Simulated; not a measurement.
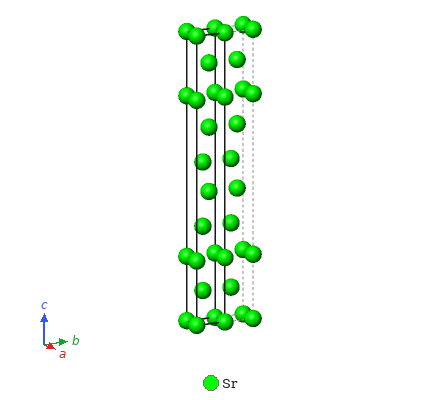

The structure; the drawing may span several cells.

Structure (in its standard cell), the end point of a relaxation with DFT PBE, scalar-relativistic, plane waves, PAW; the starting structure was generated, so it need not be a known form of this composition:

```cif
data_structure
_symmetry_space_group_name_H-M 'R-3m:H'
_symmetry_Int_Tables_number 166
_cell_length_a 4.2661
_cell_length_b 4.2661
_cell_length_c 31.4528
_cell_angle_alpha 90.000
_cell_angle_beta 90.000
_cell_angle_gamma 120.000
_cell_volume 495.74
loop_
_atom_site_label
_atom_site_type_symbol
_atom_site_symmetry_multiplicity
_atom_site_Wyckoff_symbol
_atom_site_fract_x
_atom_site_fract_y
_atom_site_fract_z
_atom_site_occupancy
Sr1 Sr 3 a 0.00000 0.00000 0.00000 1
Sr2 Sr 6 c 0.66667 0.33333 0.11096 1
```

What does the kinematic electron diffraction pattern along [201] look like at 120 kV (B = 0.5 Å²)?

The spots form an oblique net whose two shortest vectors correspond to d = 3.60 Å and 1.39 Å, 80.6° apart. They are 1 0 -2 and -1 3 2. The pattern has symmetry 2. The lattice centring (R) removes all reflections that break −h + k + l = 3n; reflections such as 3 -3 -6, 3 0 -6 are allowed by the space group alone, but for these atoms absent or too weak to see.

Strongest reflections with d > 0.80 Å, one of each family (|F|² from tabulated Gaussian fits of the electron scattering factors, times a small damping for the curvature of the Ewald sphere):

```csv
hkl,d (Å),I (strongest = 100)
2 0 -4,1.798,100
0 3 0,1.232,54
2 -3 -4,1.375,53
1 0 -2,3.597,46
2 3 -4,0.843,11
1 -3 -2,1.391,7
```

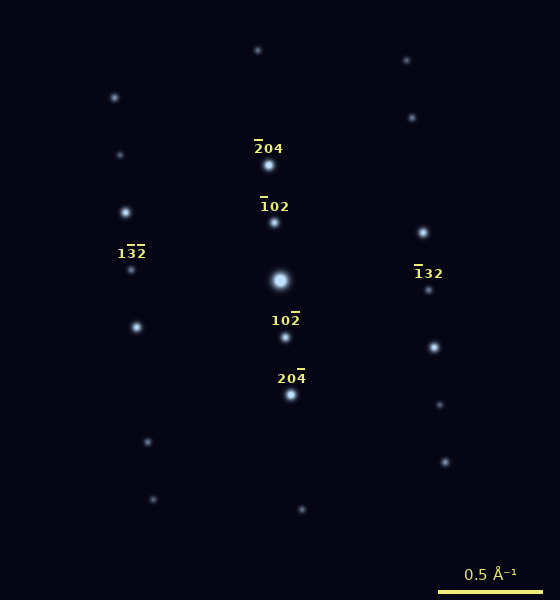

Calculated pattern, seen from the source side with [201] pointing towards the source.

The PBE cell relaxation behind this (9 atoms in its input) took 5.3 min on one thread of Intel Xeon Platinum 8259CL (Skylake/Cascade Lake), with a peak memory of 1.1 GiB. Launch command: `dft run input.yaml --threads 1 --pin off --max-ram 2560MiB --backend cpu --events-out ev --progress --plain --runs-dir out`. The host was shared with other jobs. The program was a development build.
